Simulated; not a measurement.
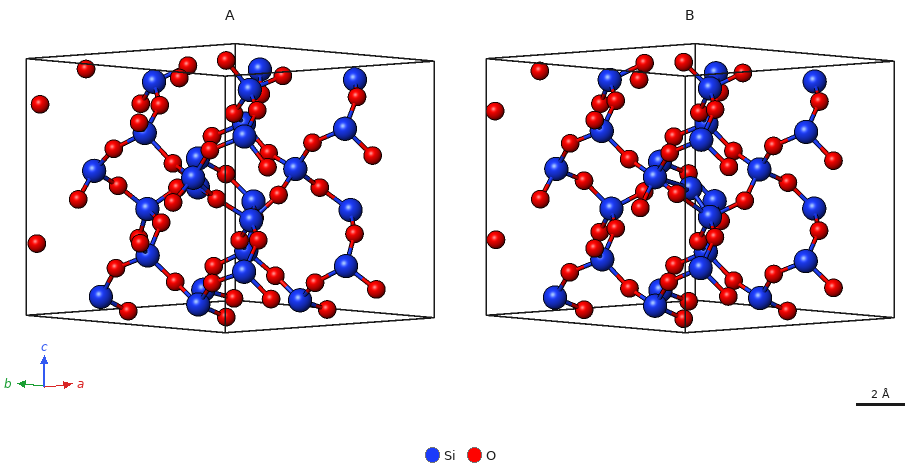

Two geometries of a defect cell of composition Si$_{25}$O$_{48}$ (cell charge +2), drawn at one scale. One is the start of a relaxation, the other its converged end. A ball-and-stick model of the cell of the calculation (origin shifted), seen from a free direction.

Level of theory: DFT, PBEsol, PAW, plane waves. Set-up: plane-wave cutoff 420 eV; k-point mesh 1 × 1 × 1; mesh shifted by (0.25, 0.25, 0.25); no spin polarisation; atoms relaxed in a fixed cell; force threshold 0.03 eV/Å; at most 80 steps.

Which geometry has the lower energy?

Answer. Structure A is the relaxed one. Over 19 geometry steps the energy falls by 26.868 eV per cell of the calculation. The largest force component goes from 52 to 0.024 eV/Å. The largest move is that of a Si atom, 1.39 Å along [−1 2 0]. Largest moves by element: Si 1.39 Å, O 0.67 Å. The cell stays as it was. Some distances before and after: O–Si 3.597 → 2.157 Å, Si–Si 1.645 → 2.944 Å, O–Si 2.377 → 3.555 Å, Si–Si 3.025 → 4.166 Å. New near contacts form, among them: O–Si (3.03 → 1.99 Å). Near contacts open, among them: Si–Si (1.64 → 2.94 Å). Among the angles between lasting bonds that change: O–Si–O 146.9° → 89.2°, O–Si–O 79.9° → 107.0°, O–Si–O 82.2° → 106.0°. The run took 21 s on 1 × NVIDIA GB300 Max-Q with 8 threads of Arm Neoverse-V2, peak memory 1.8 GiB.

Limits of the set-up: the cell is charged, on a uniform background, and energies carry no finite-size correction.
